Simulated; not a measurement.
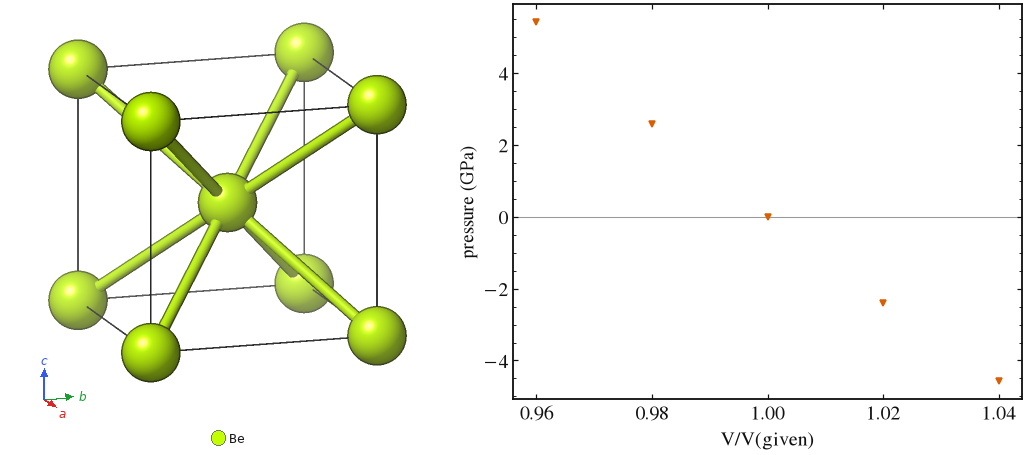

The picture above shows the pressure against V/V(given) for Be, space group Im-3m (No. 229). The conventional cell is drawn beside the plot.

Starting cell:
```xyz
1
Lattice="-1.2502 1.2502 1.2502 1.2502 -1.2502 1.2502 1.2502 1.2502 -1.2502" Properties=species:S:1:pos:R:3 pbc="T T T"
Be    0.0000    0.0000    0.0000
```

Calculation: periodic Kohn-Sham DFT of a crystal at fixed atoms, scaled to the stated factor times the given cell; pressure positive in compression. Level: PBE.

method frozen-core PAW; relativity scalar; k mesh 20×20×20; occupations Fermi–Dirac; smearing width 0.05 eV; wave cutoff 420 eV; PAW set soft_2.

V(given) is 7.82 Å³/atom.

Question: How does the pressure vary with V/V(given)?

Answer: It falls from 5.409 GPa at V/V(given) 0.96 to −4.579 GPa at 1.04, and changes sign near 1.00.

Question: What does the calculation give for the volume at zero pressure from a fit of the pressures?

Answer: 7.82 Å³/atom.

Question: What does the calculation give for the bulk modulus from that fit?

Answer: 124 GPa.

Time and hardware: 5 timed runs behind this took 1.4 to 17 s of wall time each (median 1.5 s), on one thread (processor not recorded). The program was a development build.
